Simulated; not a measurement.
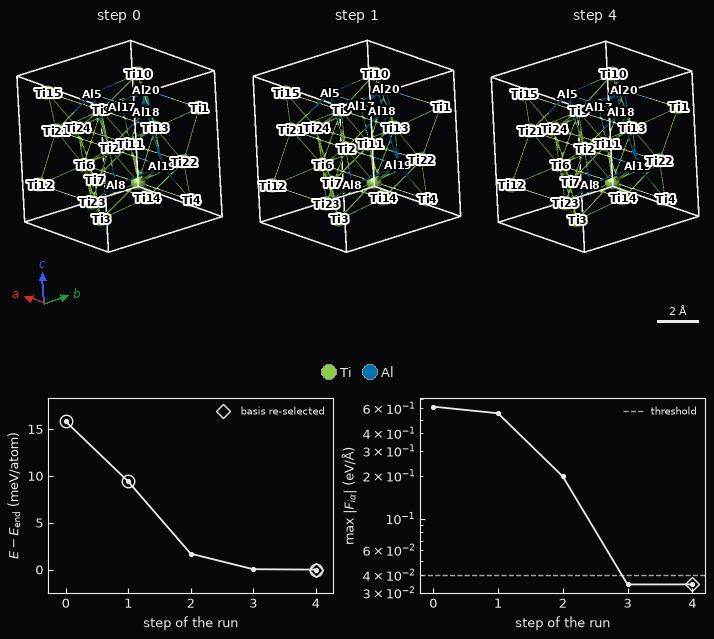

Frames of a relaxation of a crystal of Ti$_{3}$Al (a generated structure, set up in P1) (coarse preliminary run), marked on the history of the run. A ball-and-stick model of the cell of the calculation, seen from a free direction.

Case: 4 Al and 4 Ti atoms exchanged at random in the cell repeated 3 times.

Method: DFT PBE, scalar-relativistic, plane waves, PAW.

Input
```yaml
crystal:
  lattice:
    - [-5.7553065055, 0.0, -4.6543270087]
    - [2.8776532528, 4.9842416403, -4.6543270087]
    - [2.8776532528, -4.9842416403, -4.6543270087]
  atoms:
    - { symbol: Ti, position: [0.0884948081, 0.9138528704, 0.7481606374] }
    - { symbol: Ti, position: [0.7478882252, 0.5865088736, 0.4155754722] }
    - { symbol: Ti, position: [0.4177556642, 0.2478470631, 0.0795735931] }
    - { symbol: Ti, position: [0.2517380722, 0.9148379481, 0.0822848753] }
    - { symbol: Al, position: [0.9210294036, 0.5840509394, 0.751904833] }
    - { symbol: Ti, position: [0.5861418679, 0.2422498954, 0.4167185806] }
    - { symbol: Ti, position: [0.2433353623, 0.0836339937, 0.42234775] }
    - { symbol: Al, position: [0.9194813835, 0.7476922269, 0.0883891235] }
    - { symbol: Ti, position: [0.5818372052, 0.4155656354, 0.7511923728] }
    - { symbol: Ti, position: [0.5800753549, 0.7500328484, 0.9197893447] }
    - { symbol: Ti, position: [0.2483066357, 0.4142071634, 0.5883241713] }
    - { symbol: Ti, position: [0.9140534303, 0.0862980086, 0.2524391236] }
    - { symbol: Ti, position: [0.412840899, 0.7555719376, 0.5813522769] }
    - { symbol: Ti, position: [0.0824468736, 0.4198001643, 0.2539994137] }
    - { symbol: Ti, position: [0.7538388732, 0.0855763968, 0.9145436352] }
    - { symbol: Ti, position: [0.4171689943, 0.5870895893, 0.2491888267] }
    - { symbol: Al, position: [0.0868126331, 0.2485731286, 0.9171833535] }
    - { symbol: Al, position: [0.7445988112, 0.9209517521, 0.5852178801] }
    - { symbol: Al, position: [0.583183473, 0.9200310655, 0.2471825203] }
    - { symbol: Al, position: [0.2521260232, 0.580136487, 0.9185615904] }
    - { symbol: Ti, position: [0.9176089709, 0.2563192016, 0.5806834512] }
    - { symbol: Ti, position: [0.083436515, 0.7513568754, 0.4200405608] }
    - { symbol: Ti, position: [0.755216911, 0.4173943131, 0.0825711556] }
    - { symbol: Ti, position: [0.4141326104, 0.084165368, 0.7450916616] }
  symmetry: { detect: false }
basis:
  ecutwfc: 420
kpoints:
  mp_grid: { grid: [2, 2, 2], shift: [0.5, 0.5, 0.5] }
hamiltonian:
  xc: pbe
scf:
  occupations: { method: gaussian, width: 0.1 }
  lower_state_search: "off"
output:
  forces: true
  stress: true
  eigenvalues: true
relax:
  adjacent_minimum: "off"
  f_tol: 0.04
  max_steps: 50
  cell: { stress_tol: 0.3 }
```

Launched with:
```bash
dft run input.yaml --threads 4 --pin off --max-ram 9216MiB --backend cpu --events-out ev --progress --plain --runs-dir out
```

Q: What happens along the run?

A: The energy falls by 15.8 meV per atom in 3 accepted moves (4 points after the start). Largest force component: 0.62 eV/Å at the start, 0.034 eV/Å at the end. The pressure goes from 1.60 to −0.04 GPa. The SCF was repeated once at an unchanged geometry on a basis and grid sized afresh for the cell, which shifted the energy by less than 0.05 meV per atom at most. Ti12 moves most relative to the cell: 0.13 Å along [1 −1 0]. Largest moves by element: Ti 0.13 Å, Al 0.08 Å. The volume changes by +1.3 %, with a 7.402 → 7.524 Å (+1.7 %), b 7.402 → 7.413 Å (+0.1 %), c 7.402 → 7.360 Å (−0.6 %), α 84.7° → 84.3°, β 84.7° → 85.1°, γ 84.7° → 85.5°. Some distances before and after: Ti6–Ti12 2.809 → 2.980 Å, Ti7–Ti21 2.828 → 2.967 Å, Ti2–Ti13 2.892 → 3.022 Å, Ti1–Ti13 2.803 → 2.933 Å. The space group stays P1 (No. 1). Cost: 65 s on 4 threads of Arm Neoverse V1, with other jobs on the host, peak memory 1.3 GiB. From step 0 to 1: Ti atoms move most (0.17 Å), volume +2.3 %, energy −6.4 meV per atom. From step 1 to 4: Ti atoms move most (0.07 Å), volume −1.0 %, energy −9.4 meV per atom.

```csv
step,"E − E(0), meV/atom","largest force component, eV/Å","pressure, GPa","volume, Å³/atom",note
0,0.00,0.6162,1.60,16.689,
1,-6.40,0.5533,-0.93,17.077,
2,-14.12,0.1984,0.36,16.859,
3,-15.78,0.0343,-0.05,16.913,
4,-15.82,0.0343,-0.04,16.913,"same geometry, new basis"
```

Limits of the set-up: the k-point mesh is coarse for a cell with partly filled bands.
